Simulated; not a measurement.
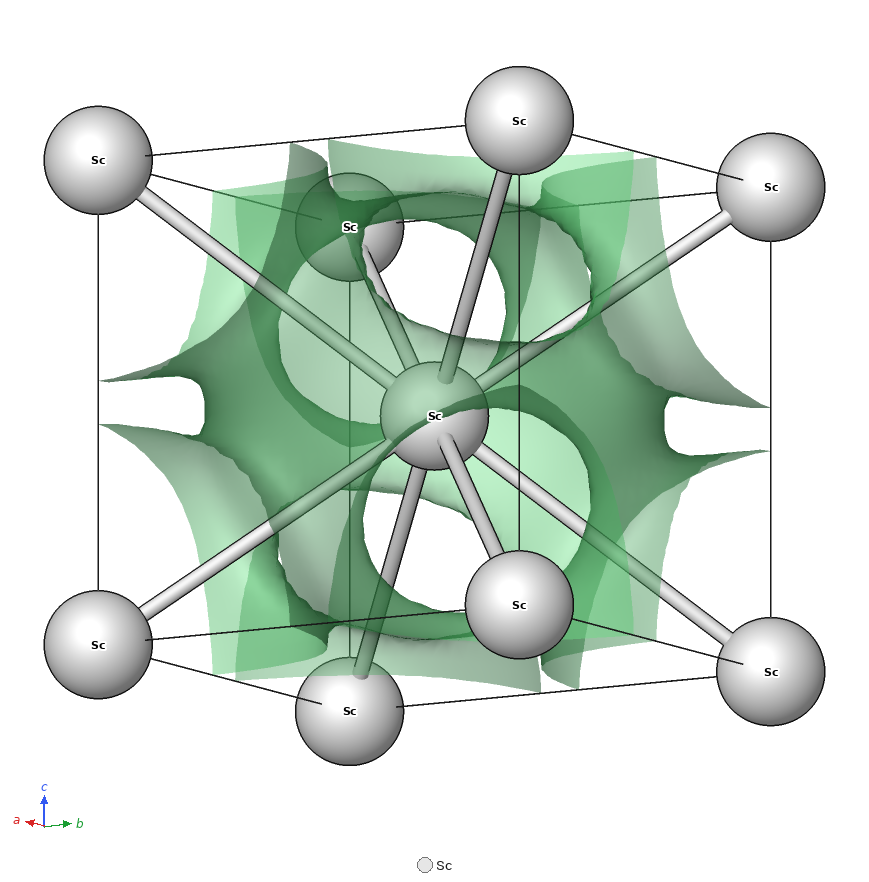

*Sc. Isosurface of the ELF at 0.55 (green), seen at an oblique angle. Core shells and regions of very low density are left out. Sticks mark near contacts.*

Space group Im-3m; set up as Sc, bcc; a generated structure, not necessarily the stable one; a base cell at its own volume; the program warned that a starting moment wasn't kept; spin-polarised, but the moments vanished.

Theory: DFT, PBE, plane waves (420 eV) with PAW, scalar-relativistic.

Core electrons are frozen (PAW), and the valence fields are smoothed inside the atomic spheres.

Question: Describe the localisation domains.

Answer: At this value the surface marks out one network that runs through the whole crystal, counted in one cell of 2 atoms. Any copies at cell faces, edges or corners count once. There are no localised bonds or lone pairs at this value.

Values along some short contacts:
Sc–Sc (3.18 Å): the ELF is about 0.15 at the midpoint: no localised pair shows between them.

Question: Does the calculation give a band gap?

Answer: It is metallic or semimetallic at this level of theory: no gap opens.

Cost: a run of the PBE equation of state behind this took 4.5 s of wall time on 2 threads of Arm Neoverse V1, with a peak memory of 0.29 GiB. The command was `dft run input.yaml --threads 2 --pin off --max-ram 6144MiB --backend cpu --events-out ev --progress --plain --runs-dir out`. The host was shared with other jobs. The program was a development build.
